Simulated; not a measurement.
```yaml
crystal:
  lattice:
    - [2.77043, 2.77043, 0.00000]
    - [-2.82640, 2.82640, 0.00000]
    - [0.00000, 0.00000, 5.59682]
  atoms:
    - { symbol: Pt, position: [0.50000, 0.50000, 0.00000] }
    - { symbol: Pt, position: [0.00000, 0.00000, 0.50000] }
    - { symbol: Se, position: [0.00000, 0.00000, 0.00000] }
    - { symbol: Se, position: [0.50000, 0.50000, 0.50000] }
```

Space group Immm; a generated structure, not necessarily the stable one; built by placing these elements on a known structure type; computed pressure about −15 GPa in this cell.

Computed with an electronic-structure code, Kohn-Sham DFT of a periodic cell, PBE, built-in PAW.

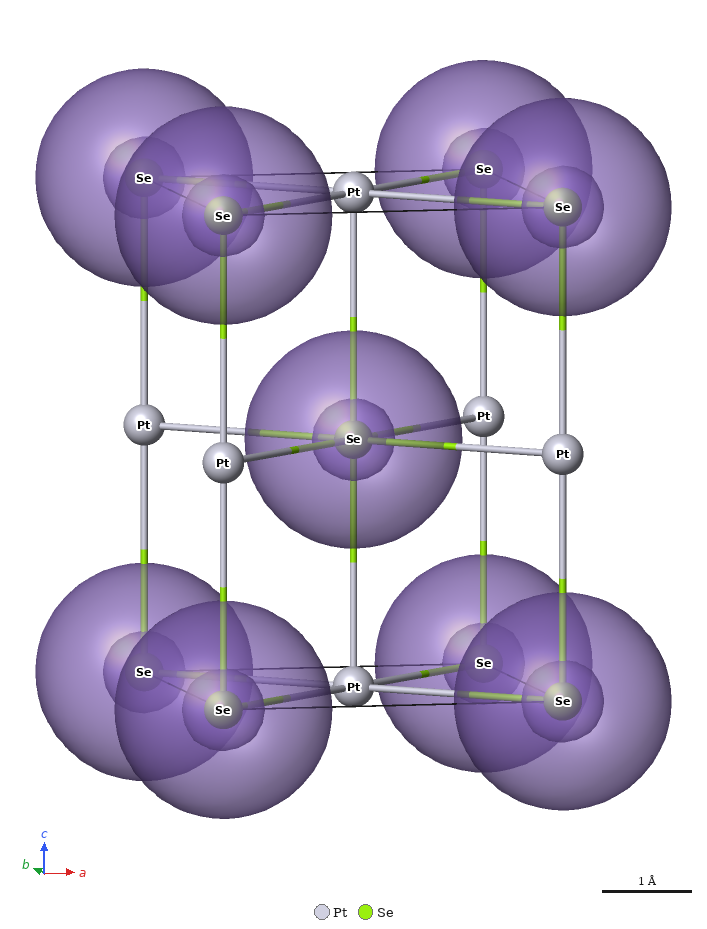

PtSe. Isosurface of the ELF at 0.55 (purple), seen slightly off an axis. Core shells and regions of very low density are left out. Sticks mark near contacts.

Core electrons are frozen (PAW), and the valence fields are smoothed inside the atomic spheres.

### Describe the localisation domains.

The ELF exceeds this value in two regions wrapped around Se (the valence shell of each), counted in one cell of 4 atoms. Any copies at cell faces, edges or corners count once. Along the contacts the grid gives the following. Pt–Se (2.80 Å): the ELF is about 0.35 at the midpoint and 0.20 at its lowest between the atoms.

### Does the calculation give a band gap?

It has no gap at the Fermi level in this calculation; for some compounds with open d or f shells that is a failure of the functional, or of the magnetic order tried, and not a property.

The PBE band structure behind this (2 atoms in its input) took 5.9 s on 2 threads of Intel Xeon Platinum 8375C (Ice Lake), with a peak memory of 0.44 GiB. Launch command: `dft run input.yaml --threads 2 --pin off --max-ram 5632MiB --backend cpu --events-out ev --progress --plain --runs-dir out`. The host was shared, so the time is rough. The program was a development build.
